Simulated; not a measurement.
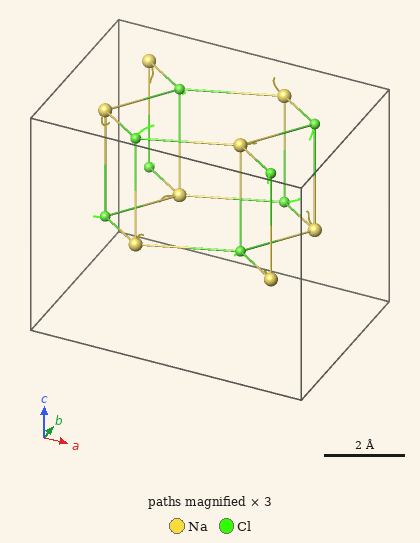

First-principles dynamics of a 16-atom cell of NaCl (built on the wurtzite type), 45 fs long. Lines trace each atom's path, in the colour of its element; spheres stand at the starting positions. The excursions are magnified 3 times. Seen slightly off an axis in the simulation cell.

Theory: DFT, PBEsol, plane waves, PAW. Run with plane-wave cutoff 420 eV; k-point mesh 3 × 3 × 2; Fermi-Dirac smearing 0.026 eV; Langevin thermostat (NVT); set temperature 300 K; time step 1.5 fs.

How do the atoms move?

Answer. Root-mean-square distances from the starting positions over the second half, with the common drift of all atoms taken out: Na 0.15 Å, Cl 0.11 Å. The run lasts only 45 fs, too short to tell vibration from diffusion.

Time and hardware: the PBEsol dynamics run behind this (16 atoms in its input) took 6 min on 4 threads of Intel Xeon at 2.5 GHz (Skylake/Cascade Lake), with a peak memory of 1.2 GiB. The host was shared, and the program was a development build.
